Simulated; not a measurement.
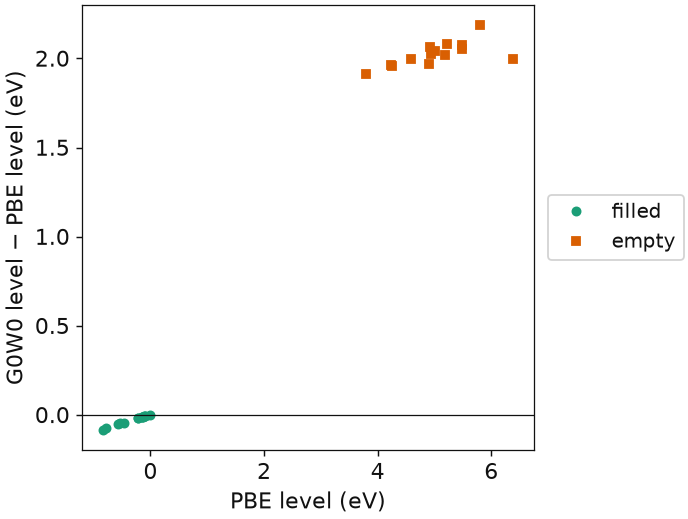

Change of each level from PBE to G0W0 against its PBE energy, both sets counted from their own valence top.

System: CsCl-type CsI, space group Pm-3m (No. 221), 2 atoms in the cell, relaxed with r2SCAN; cubic a = 4.608 Å. Starting point: PBE, built-in PAW set, no spin polarisation, no spin-orbit coupling, 4×4×4 k mesh, 420 eV cutoff, fixed occupations. Many-body step: G0W0 with empty bands 292, screening cutoff 120 eV and frequency treatment contour deformation.

What does G0W0 do to the gap?

Answer. Over the k points that were corrected, the smallest gap goes from 3.80 eV in PBE (M to Γ) to 5.72 eV in G0W0 (M to Γ), a change of +1.92 eV (+50 %).

What are the quasiparticle weights at the band edges?

Answer. The quasiparticle weight (renormalisation factor) lies between 0.79 and 0.84 for the top filled and first empty levels.

Is the correction a rigid shift of the empty levels?

Answer. Counted from the valence top, the lowest empty level moves by +1.92 eV at Γ, +1.96 eV at M and +2.08 eV at X; over the 7 points that were corrected the shifts run from +1.92 to +2.08 eV: a spread of 0.16 eV on a mean of 2.01 eV, so one scissor shift describes this level well.

| k point | PBE direct gap (eV) | G0W0 direct gap (eV) |
| --- | --- | --- |
| Γ | 3.89 | 5.81 |
| M | 4.26 | 6.22 |
| X | 5.44 | 7.54 |

Spin-orbit coupling is left out, which matters for Cs and I. Bands, cutoffs and mesh are finite, so these values aren't at the basis limit.

Cost: the run behind this (2 atoms in its input) took 42 s (wall time) on 4 threads of Arm Neoverse V1, with a peak memory of 0.93 GiB. Command: `dft run input.yaml --threads 4 --pin off --max-ram 7372MiB --backend cpu --events-out ev --progress --plain --runs-dir out`. The host was shared, so the time is rough. The program was a development build.
